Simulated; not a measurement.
## Density-of-states calculation, with input and output: SnO

The run: density-of-states calculation of SnO (disordered cell, 18 atoms in the cell). Method and program: DFT PBE+D3(BJ), scalar-relativistic, plane waves, PAW, no spin polarisation.

It belongs to a series of runs on one base structure; here: the last frame of the dynamics, relaxed.

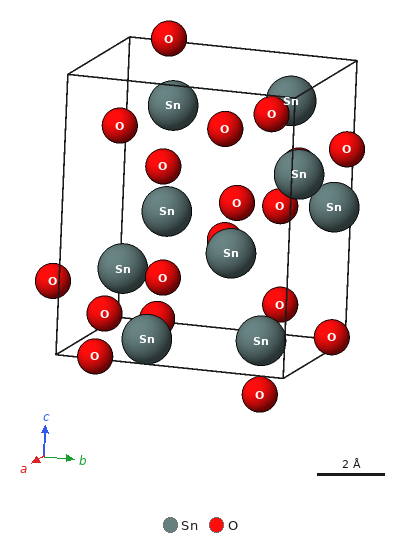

Fig. 1: The structure as given in the input (spheres-only view of the cell of the calculation, seen slightly off an axis; bonded neighbours outside the cell are drawn too).

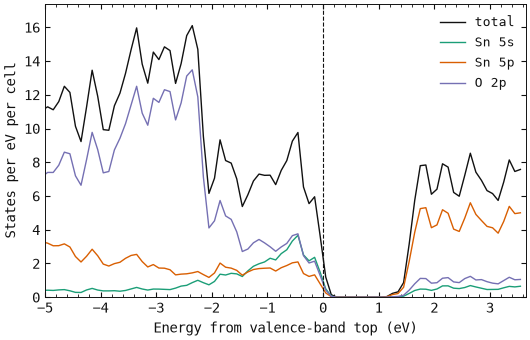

Fig. 2: Density of states (projected on Löwdin-orthogonalised atomic shells), with energies from the valence-band top. There is a gap of 1.30 eV on the k-point mesh.

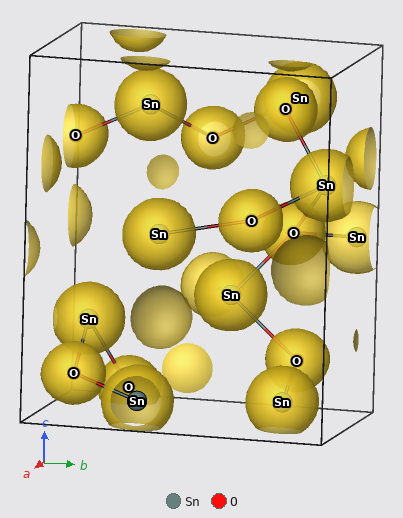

Fig. 3: Isosurface of the valence charge density (pseudo) at 1 e/Å³ (yellow), seen slightly off an axis. Sticks mark near contacts. The outline is the calculation cell. At this value the density breaks into separate islands; it holds about 65 % of the electrons treated as valence (semicore included). It is pinched off along the Sn–O (2.07 Å), Sn–O (2.11 Å), Sn–O (2.15 Å) and Sn–O (2.20 Å) contacts. On the grid the lowest density along these lines, outside the cores, is 0.66 e/Å³ (Sn–O, 2.07 Å), 0.6 e/Å³ (Sn–O, 2.11 Å), 0.55 e/Å³ (Sn–O, 2.15 Å) and 0.5 e/Å³ (Sn–O, 2.20 Å). In a PAW calculation such maps are meaningful between the atoms, not at the nuclei.

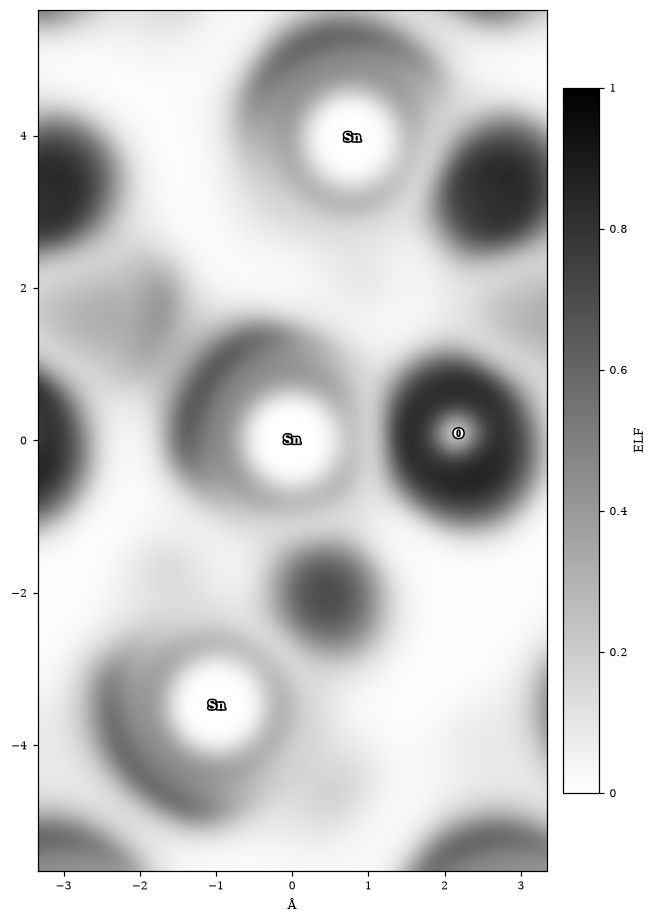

Fig. 4: Electron localisation function on the (011̄) plane of the calculation cell. Atoms in the plane: Sn and O. Sn–O (2.18 Å): the ELF is about 0.20 at the midpoint.

The input and output of the run follow.

### The input
```yaml
crystal:
  lattice:
    - [5.944125, -0.399864, -0.488724]
    - [-0.458148, 7.00827, -0.201685]
    - [-0.463841, -0.196381, 8.511016]
  atoms:
    - { symbol: Sn, position: [0.3486825411, 0.2948517375, 0.8268818603] }
    - { symbol: Sn, position: [0.1251492069, 0.7520710715, 0.8520583249] }
    - { symbol: Sn, position: [0.3762318789, 0.582988949, 0.3278030132] }
    - { symbol: Sn, position: [0.0376124177, 0.9371534029, 0.4770325821] }
    - { symbol: Sn, position: [0.8966449479, 0.3679561752, 0.072727758] }
    - { symbol: Sn, position: [0.3855805051, 0.1143153841, 0.2350288844] }
    - { symbol: Sn, position: [0.701369406, 0.8167865087, 0.0790629728] }
    - { symbol: Sn, position: [0.5937389869, 0.9242292849, 0.6670209544] }
    - { symbol: Sn, position: [0.8464323937, 0.4184435698, 0.525904527] }
    - { symbol: O, position: [0.6766679258, 0.1196775624, 0.1138286782] }
    - { symbol: O, position: [0.1928934261, 0.0236615134, 0.7114351425] }
    - { symbol: O, position: [0.3665977177, 0.8056161128, 0.162132681] }
    - { symbol: O, position: [0.0297218335, 0.4620289401, 0.3181957176] }
    - { symbol: O, position: [0.1852417598, 0.221176061, 0.0375249671] }
    - { symbol: O, position: [0.4922902386, 0.7661167535, 0.8549437513] }
    - { symbol: O, position: [0.8271821706, 0.7195261602, 0.5792319752] }
    - { symbol: O, position: [0.1074561985, 0.4638460269, 0.725178395] }
    - { symbol: O, position: [0.3201499195, 0.7752039344, 0.5046141571] }
basis:
  ecutwfc: 420
kpoints:
  mp_grid: { grid: [4, 3, 3] }
hamiltonian:
  xc: pbe
  dispersion: d3bj
scf:
  occupations: { method: gaussian, width: 0.02 }
  n_extra_bands: 9
output:
  forces: true
  stress: true
  eigenvalues: true
  populations: true
  dos:
    method: { smearing: { sigma: 0.1, scheme: gaussian } }
    projected: true
    de: 0.02
  write_density: true
  write_potential: true
  elf: true
  volumetric_format: npy
```

Launch command:
```bash
dft run input.yaml --threads 2 --pin off --max-ram 5120MiB --backend cpu --events-out ev --progress --plain --runs-dir out
```

### Log
```
scf.n_extra_bands = 9 over 90 filled bands (N_el = 180.0): the run solves 99 bands
Engine: dft, x86_64-unknown-linux-gnu
Pseudopotentials: kind: paw
Pseudopotential: Sn, paw, valence charge 14, recommended cutoff 420 eV (normal), Sn.paw
Pseudopotential: O, paw, valence charge 6, recommended cutoff 420 eV (normal), O.paw
Functional definition: PBE
  parameter kappa = 0.804
  parameter beta = 0.06672455060314922
  exchange = pbe_x(kappa = kappa, mu = beta*pi^2/3)
  correlation = pbe_c(beta = beta)
Crystal: 18 atoms, lattice volume = 351.087 Å³
Basis set: ecut = 420 eV, 6853 PW (Γ), exchange–correlation on 80×96×120 points (8 copies of the dense FFT grid, shifted against one another)
Bands: 99, of which v1, the nominal top of the filled ones, is band 90 counted from 1 (89 counted from 0)
Symmetry: 1 space group operations
Space group: P1 (ITA 1), of the structure as read, at distance tolerance 7.1e-5 Å
k-points: 19 of 36 (time reversal used)
Non-local potential: Sn, projectors of the file, l = 0: 2, l = 1: 2, l = 2: 2, l = 3: 2
Non-local potential: O, projectors of the file, l = 0: 2, l = 1: 2, l = 2: 1
PAW form: soft (Blöchl's): semilocal exchange-correlation on the pseudo side does not see the compensation charge
PAW one-centre angular grid: Sn, 590 points (default); XC on 64 Gauss nodes
PAW one-centre angular grid: O, 110 points (default); XC on 64 Gauss nodes
Initial density: superposition of atomic densities (neutral atoms: chi_scale 0, normalization atom), corrected by the library's trained network
Initial wavefunctions: pseudopotential atomic-orbital guess
Functional: x = pbe(κ = 0.804, μ = 0.2195149727645171), c = pbe(β = 0.06672455060314922)
SCF iter   1: F=—  HF=-59327.476486 eV  |F-HF|=—  |Δ(HF+E_count)|=         —  Δρ=3.11e-3  dr2=5.35e-2  ethr=1.77e-3  ⟨swp⟩=6.2  Hψ=7326  notcnv=0
preconditioner: auto → Resta (q_TF=auto, 2.441 Å⁻¹)  ε∞=3.6  [insulator: Δε(μ)=1.299 eV  Ē_g=16.609 eV  σ=0.020 eV  W_gap=1.00  n_scr=90 (ndim 8)  ℏωp=26.6 eV  f_vac=0.047  D(μ)=0.00/eV (n_scr^D=0)  ε∞_Penn≈3.6]
SCF iter   2: F=—  HF=-59327.473903 eV  |F-HF|=—  |Δ(HF+E_count)|=   2.58e-3  Δρ=1.91e-3  dr2=1.16e-2  ethr=2.97e-5  ⟨swp⟩=3.1  Hψ=3401  notcnv=0  defer=62
SCF iter   3: F=—  HF=-59327.474366 eV  |F-HF|=—  |Δ(HF+E_count)|=   4.63e-4  Δρ=9.66e-4  dr2=4.08e-3  ethr=6.43e-6  ⟨swp⟩=2.0  Hψ=2728  notcnv=0  defer=62
SCF iter   4: F=—  HF=-59327.474983 eV  |F-HF|=—  |Δ(HF+E_count)|=   6.17e-4  Δρ=3.43e-4  dr2=4.84e-4  ethr=2.27e-6  ⟨swp⟩=2.0  Hψ=2493  notcnv=0  defer=62
SCF iter   5: F=—  HF=-59327.475177 eV  |F-HF|=—  |Δ(HF+E_count)|=   1.94e-4  Δρ=2.38e-4  dr2=2.06e-4  ethr=2.69e-7  ⟨swp⟩=2.0  Hψ=2657  notcnv=0  defer=62
SCF iter   6: F=—  HF=-59327.475189 eV  |F-HF|=—  |Δ(HF+E_count)|=   1.22e-5  Δρ=6.88e-5  dr2=1.64e-5  ethr=1.14e-7  ⟨swp⟩=2.0  Hψ=2613  notcnv=0  defer=62
SCF iter   7: F=—  HF=-59327.475226 eV  |F-HF|=—  |Δ(HF+E_count)|=   3.73e-5  Δρ=2.27e-5  dr2=2.12e-6  ethr=9.12e-9  ⟨swp⟩=2.0  Hψ=2503  notcnv=0  defer=62
SCF iter   8: F=—  HF=-59327.475229 eV  |F-HF|=—  |Δ(HF+E_count)|=   2.42e-6  Δρ=2.20e-5  dr2=1.72e-6  ethr=1.18e-9  ⟨swp⟩=2.0  Hψ=2674  notcnv=0  defer=62
SCF iter   9: F=-59327.475229 eV  HF=-59327.475229 eV  |F-HF|=7.00e-8  |Δ(HF+E_count)|=   6.51e-8  Δρ=4.19e-6  dr2=7.48e-8  ethr=5.56e-11  ⟨swp⟩=13.3  Hψ=14840  notcnv=0
SCF 1 converged in 9 iterations: F = -59327.475229 eV  dr2 = 7.48e-8
  greatest PAW one-centre occupation: 0.993 electrons in one spin orbital (limit 2), on the Sn atom at site 7 (counted from 0), in its partial waves of l = 2
SCF converged after 9 iterations
Free energy (F): -59327.475229 eV
Harris-Foulkes:  -59327.475229 eV  (|F-HF|=7.00e-8)
Internal energy: -59327.475229 eV  (E = F + TS)
E sigma→0 (E₀):  -59327.475229 eV
Fermi energy:    8.459399 eV
--- Per-component energies (eV) ---
  E_band       = -1076.770790
  E_kinetic    = 3248.214801
  E_local      = -13150.815608  (includes V_loc(G=0)·N_el)
  E_nonlocal   = 143.351797
  E_hartree    = 6951.174639
  E_xc         = -4106.181764
  E_vxc        = -1709.013931  (∫ρ·V_xc dr)
  E_paw        = -38645.211148  (= ΣΔE_a)
  E_vpaw       = -3510.876836  (= ΣTr[D̂ρ^β])
  E_aug_tail   = 0.021639  (compensation charges beyond the density's cutoff)
  E_ewald      = -13764.229036
  E_disp       = -3.800549  (pairwise vdW)
  E_smearing   = -0.000000  (= −TS)
  E_closure    = -0.000000  (closes the sum)
  Σ components = -59327.475229   (vs F -59327.475229, Δ=0.00e0)
--- Forces (eV/Å), atoms counted from 1 ---
  atom   1  Sn     0.00269133     0.01019877     0.01053655
  atom   2  Sn    -0.02148989     0.00210928    -0.01444523
  atom   3  Sn    -0.00006388    -0.00772331     0.00731483
  atom   4  Sn    -0.01119385    -0.00603399     0.00068040
  atom   5  Sn     0.00023285     0.01017848     0.00406193
  atom   6  Sn    -0.01318155    -0.01401041    -0.01216623
  atom   7  Sn     0.01017725     0.00481481     0.01216376
  atom   8  Sn    -0.00286861     0.00526875     0.00538281
  atom   9  Sn     0.01751519    -0.00123595    -0.00711175
  atom  10  O      0.00609944    -0.00346258    -0.00526745
  atom  11  O      0.00102003    -0.00953733     0.00155965
  atom  12  O      0.00374115    -0.00146023     0.01029564
  atom  13  O     -0.00074808     0.00167656    -0.00032279
  atom  14  O     -0.00727527     0.00825559    -0.00987393
  atom  15  O     -0.00312503    -0.01327939     0.00644134
  atom  16  O      0.01178334     0.00312846    -0.00025763
  atom  17  O     -0.00189117    -0.00889411    -0.00537082
  atom  18  O      0.00857405     0.02006019    -0.00365798
  max |Σ_I F_I| component: 5.36e-5 eV/Å
--- Stress (GPa, compression-positive) ---
       -0.013501      -0.037475       0.004824
       -0.037475      -0.004691      -0.003961
        0.004825      -0.003961       0.031476
  P = ⅓ Tr σ = 0.0044 GPa (0.044 kbar)
--- Band table (eV; the first three rows and the last of 19) ---
  k-point 0: bands = ["-13.6038", "-13.5375", "-13.4807", "-13.4475", "-13.4149", "-13.3887", "-13.3448", "-13.2755", "-13.1786", "-13.1600", "-13.1499", "-13.1267", "-13.1228", "-13.1160", "-13.1112", "-13.1046", "-13.0997", "-13.0940", "-13.0876", "-13.0765", "-13.0647", "-13.0566", "-13.0482", "-13.0447", "-13.0387", "-13.0326", "-13.0229", "-13.0224", "-13.0130", "-13.0032", "-13.0015", "-12.9975", "-12.9883", "-12.9841", "-12.9828", "-12.9766", "-12.9712", "-12.9574", "-12.9462", "-12.9432", "-12.9354", "-12.9166", "-12.9023", "-12.8885", "-12.8394", "-11.0944", "-10.4580", "-10.0251", "-9.9761", "-9.7413", "-9.6165", "-9.5142", "-9.4040", "-9.3388", "-0.1505", "0.0587", "0.2687", "0.5109", "0.7269", "0.8225", "1.1061", "1.5920", "2.0472", "2.6633", "2.7569", "2.8963", "3.2878", "3.4281", "3.5540", "3.7466", "4.0595", "4.1746", "4.2271", "4.3405", "4.5332", "4.7264", "4.7881", "4.9920", "5.0392", "5.3106", "5.4420", "5.5353", "5.5914", "6.1099", "6.3055", "6.6449", "7.0718", "7.1435", "7.3730", "7.6669", "9.5857", "9.8583", "10.1490", "10.3419", "10.7876", "11.0589", "11.1264", "11.4211", "11.5834"]
  k-point 1: bands = ["-13.6055", "-13.5369", "-13.4816", "-13.4427", "-13.4144", "-13.3987", "-13.3545", "-13.2298", "-13.1805", "-13.1717", "-13.1480", "-13.1265", "-13.1216", "-13.1165", "-13.1128", "-13.1072", "-13.1009", "-13.0962", "-13.0886", "-13.0772", "-13.0654", "-13.0596", "-13.0492", "-13.0438", "-13.0405", "-13.0333", "-13.0250", "-13.0222", "-13.0165", "-13.0065", "-13.0024", "-12.9952", "-12.9914", "-12.9837", "-12.9820", "-12.9764", "-12.9708", "-12.9558", "-12.9470", "-12.9426", "-12.9352", "-12.9171", "-12.9023", "-12.8889", "-12.8390", "-10.9889", "-10.6593", "-9.9773", "-9.8747", "-9.7690", "-9.6274", "-9.5418", "-9.4036", "-9.3197", "-0.0937", "0.1020", "0.2021", "0.4368", "0.6317", "0.9207", "1.1094", "1.5429", "2.0798", "2.6835", "2.7969", "2.9612", "3.1909", "3.3612", "3.6390", "3.7456", "4.0347", "4.1865", "4.2791", "4.4374", "4.6300", "4.7501", "4.8138", "4.9522", "5.0493", "5.1441", "5.3523", "5.4805", "5.5657", "6.1191", "6.2578", "6.7167", "6.8918", "7.3039", "7.4601", "7.7205", "9.7014", "9.9143", "10.0805", "10.3303", "10.6389", "10.8544", "11.1264", "11.4032", "11.6635"]
  k-point 2: bands = ["-13.6041", "-13.5416", "-13.4910", "-13.4478", "-13.4255", "-13.3715", "-13.3311", "-13.2613", "-13.1798", "-13.1655", "-13.1440", "-13.1311", "-13.1233", "-13.1182", "-13.1129", "-13.1063", "-13.0983", "-13.0908", "-13.0822", "-13.0761", "-13.0643", "-13.0634", "-13.0504", "-13.0465", "-13.0390", "-13.0331", "-13.0263", "-13.0227", "-13.0160", "-13.0106", "-13.0028", "-12.9975", "-12.9921", "-12.9861", "-12.9826", "-12.9742", "-12.9706", "-12.9563", "-12.9450", "-12.9435", "-12.9350", "-12.9164", "-12.8998", "-12.8878", "-12.8382", "-11.0012", "-10.5249", "-10.1384", "-9.9333", "-9.7973", "-9.5590", "-9.4714", "-9.4119", "-9.3357", "-0.3423", "0.2098", "0.2174", "0.4470", "0.6702", "0.8758", "1.2331", "1.8996", "2.1045", "2.7282", "2.7819", "2.9789", "3.1343", "3.2250", "3.5938", "3.7126", "3.9023", "4.1829", "4.2764", "4.4339", "4.5466", "4.6340", "4.9066", "4.9873", "5.1175", "5.3318", "5.4211", "5.6237", "5.7804", "5.9645", "6.1414", "6.4337", "6.8452", "7.0795", "7.3297", "7.5086", "9.5570", "9.8022", "10.4350", "10.4899", "10.6431", "10.9651", "11.3317", "11.6304", "11.7882"]
  k-point 18: bands = ["-13.6038", "-13.5305", "-13.4961", "-13.4443", "-13.4055", "-13.3550", "-13.3270", "-13.2773", "-13.2252", "-13.1681", "-13.1434", "-13.1338", "-13.1289", "-13.1164", "-13.1097", "-13.1053", "-13.1000", "-13.0941", "-13.0831", "-13.0802", "-13.0703", "-13.0623", "-13.0534", "-13.0429", "-13.0355", "-13.0301", "-13.0287", "-13.0212", "-13.0136", "-13.0108", "-13.0070", "-13.0010", "-12.9884", "-12.9853", "-12.9824", "-12.9715", "-12.9668", "-12.9564", "-12.9442", "-12.9430", "-12.9343", "-12.9175", "-12.9002", "-12.8884", "-12.8374", "-10.7297", "-10.5061", "-10.1521", "-10.0210", "-9.9116", "-9.7793", "-9.4671", "-9.3962", "-9.2469", "-0.4031", "-0.2137", "0.1941", "0.4495", "0.7800", "1.1408", "1.4828", "1.8388", "2.0475", "2.6562", "2.9516", "3.1309", "3.1982", "3.4986", "3.6034", "3.7179", "3.9989", "4.0456", "4.3639", "4.3937", "4.5472", "4.7129", "4.8190", "5.0158", "5.1164", "5.2854", "5.3879", "5.5802", "5.8886", "6.0014", "6.1114", "6.5340", "6.7257", "6.9384", "7.1422", "7.6671", "9.4222", "9.6024", "10.0014", "10.2214", "10.5373", "10.8779", "11.2493", "11.4401", "11.7138"]
--- Löwdin populations: 18 sites ---
  site symbol       q [e]
     0     Sn     13.1266
     1     Sn     13.1105
     2     Sn     13.1103
     3     Sn     13.1847
     4     Sn     13.1299
     5     Sn     13.1743
     6     Sn     13.1979
     7     Sn     13.1380
     8     Sn     13.1846
     9      O      6.7822
    10      O      6.7723
    11      O      6.7770
    12      O      6.7855
    13      O      6.7748
    14      O      6.7667
    15      O      6.7750
    16      O      6.7757
    17      O      6.7707
  spilling = 0.003685 (of n_electrons = 180.000000)
```

### Key numbers

- outcome: converged
- electrons treated: 180
- free energy: −59327.4752 eV
- Fermi energy: 8.459 eV
- gap on the k-point mesh: 1.30 eV
- pressure: 0.00 GPa
- largest force (length of the vector): 0.026 eV/Å
- hardware: 2 threads of Intel Xeon @ 2.70GHz, 189 GiB of memory available, shared host
- wall time: 54 s (CPU time 1.8 min)
- peak memory: 1 GiB
